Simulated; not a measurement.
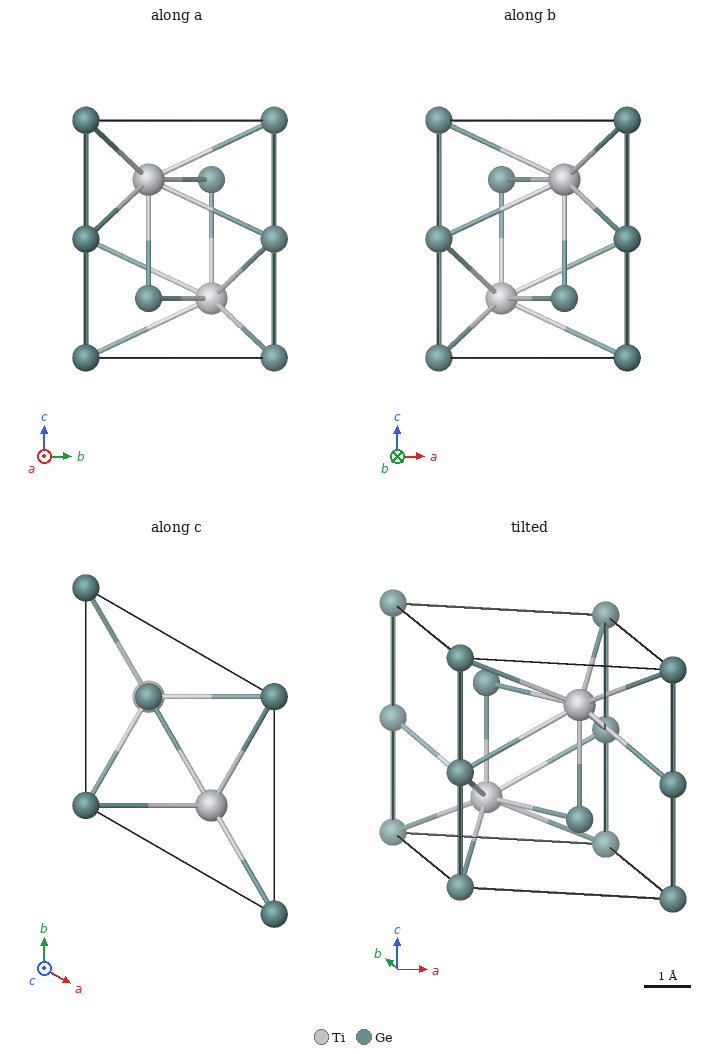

Ball-and-stick drawing of the structure, looking along the a axis, along the b axis, along the c axis and slightly off an axis. The lines enclose the conventional unit cell; boundary atoms appear with their images.

Lattice parameters: a = 4.7781 Å, b = 4.7781 Å, c = 5.2208 Å, α = 90.000°, β = 90.000°, γ = 120.000°.

Reconstruct the structure as a CIF with its space group and independent sites.

```cif
data_structure
_symmetry_space_group_name_H-M 'P 63/m m c'
_symmetry_Int_Tables_number 194
_cell_length_a 4.7781
_cell_length_b 4.7781
_cell_length_c 5.2208
_cell_angle_alpha 90.000
_cell_angle_beta 90.000
_cell_angle_gamma 120.000
_cell_volume 103.22
loop_
_atom_site_label
_atom_site_type_symbol
_atom_site_symmetry_multiplicity
_atom_site_Wyckoff_symbol
_atom_site_fract_x
_atom_site_fract_y
_atom_site_fract_z
_atom_site_occupancy
Ti1 Ti 2 c 0.3333 0.6667 0.2500 1
Ge1 Ge 2 d 0.3333 0.6667 0.7500 1
Ge2 Ge 2 a 0.0000 0.0000 0.0000 1
```

The model was built from a structure type filled with these elements by a generator (whether the compound takes this form wasn't checked). Earlier steps of the study may have refined or changed the cell and positions. An electronic-structure calculation with the program was run on it.

Time and hardware: the PBE single point behind this (6 atoms in its input) needed 33 s of wall time on one thread of Arm Neoverse V1, with a peak memory of 0.47 GiB. The command was `dft run input.yaml --threads 1 --pin off --max-ram 2560MiB --backend cpu --events-out ev --progress --plain --runs-dir out`. The host was shared, so the time is rough. The program was a development build.
